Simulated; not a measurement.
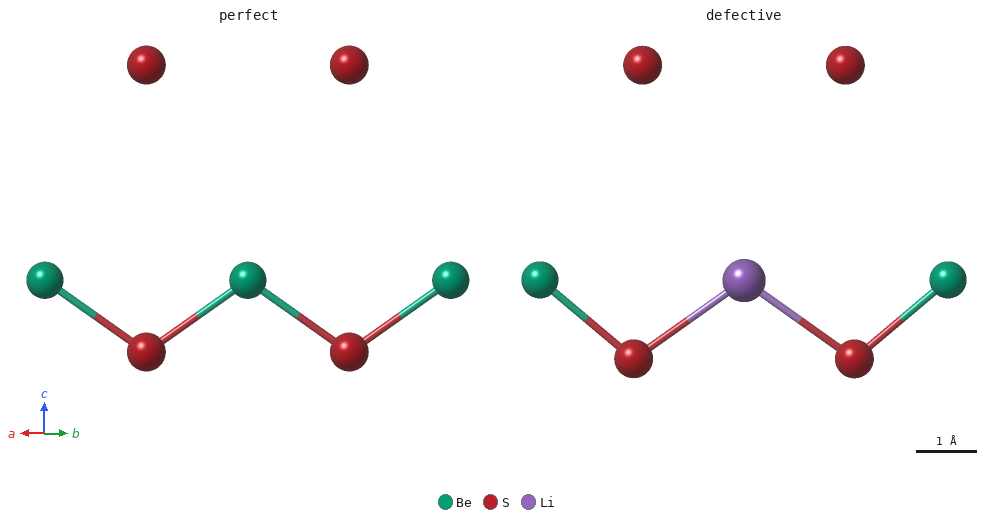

Left: perfect BeS. Right: the same region with one point defect, after relaxing the atoms in a supercell of 64 sites. A ball-and-stick model of the atoms within 4.6 Å of one point, in a slice 3.4 Å thick across the line of sight, seen along [110].

Theory: DFT, PBEsol, PAW, plane waves. Settings: plane-wave cutoff 420 eV; k-point mesh 1 × 1 × 1; mesh shifted by (0.25, 0.25, 0.25); collinear spin. Fermi-Dirac smearing of 0.01 eV. A uniform background neutralises the charged cell. The axes drawn are those of the host's conventional cell.

### What kind of defect was made?

A beryllium atom is replaced by lithium.

The charge state of the cell is +1.

### How does the lattice respond?

In the host the Be atom has 4 S at 2.09 Å; the Li atom ends with 4 S at 2.22 to 2.28 Å. Of the host's atoms, a sulfur atom moves furthest from its site, by 0.19 Å. The cell's net moment is 1.99 μB.

Limits of the set-up: the cell is charged, on a uniform background, and energies carry no finite-size correction.

A run of the PBEsol relaxation behind this (64 atoms in its input) took 6.5 s of wall time on one NVIDIA GB200 GPU, with 8 threads of Arm Neoverse V2. The machine was shared with other jobs. The program was a development build.
